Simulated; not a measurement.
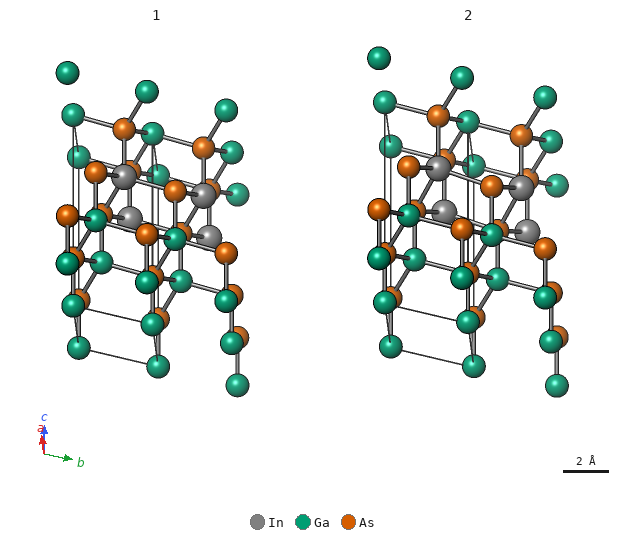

Two geometries of a crystal of InGa2As3 (a generated structure, set up in P3m1) (coarse preliminary run), drawn at one scale. One is the start of a relaxation, the other its converged end. A ball-and-stick model of the cell of the calculation, repeated 2 × 2 × 1 with one cell outlined, seen from a free direction.

Computed with DFT PBE, scalar-relativistic, plane waves, PAW. Set-up: plane-wave cutoff 420 eV; k-point mesh 6 × 6 × 2; occupations gaussian; smearing width 0.1 eV; no spin polarisation; cell and atoms relaxed; force threshold 0.04 eV/Å; at most 70 steps.

Which one is relaxed?

Answer. Structure 2 is the relaxed one. After 3 accepted moves (4 points after the start) the energy has fallen by 137 meV per atom. Largest force component: 1.7 eV/Å at the start, 0.023 eV/Å at the end. Pressure: 11.39 GPa at the start and −0.05 GPa at the end. At 1 point the geometry stayed and the basis and grid were re-selected for the new cell (energy shift of 0.8 meV per atom at most each time). An As atom moves most relative to the cell: 0.15 Å along −c. By element the largest moves are As 0.15 Å, Ga 0.07 Å, In 0.02 Å. The volume changes by +15.0 %, with a = b 3.985 → 4.171 Å (+4.7 %), c 9.761 → 10.243 Å (+4.9 %). Some distances before and after: As–In 2.440 → 2.674 Å, As–In 2.440 → 2.614 Å, As–Ga 2.440 → 2.534 Å, As–Ga 2.440 → 2.492 Å. Among the angles between lasting bonds that change: In–As–In 109.5° → 105.9°, As–In–As 109.5° → 105.9°, As–In–As 109.5° → 112.9°. The space group stays P3m1 (No. 156).

Run time: the PBE cell relaxation behind this (6 atoms in its input) took 54 s of wall time on one thread of Arm Neoverse V2, with a peak memory of 0.42 GiB. Command: `dft run input.yaml --threads 1 --pin off --max-ram 2560MiB --backend cpu --events-out ev --progress --plain --runs-dir out`. The host was shared with other jobs. The program was a development build.
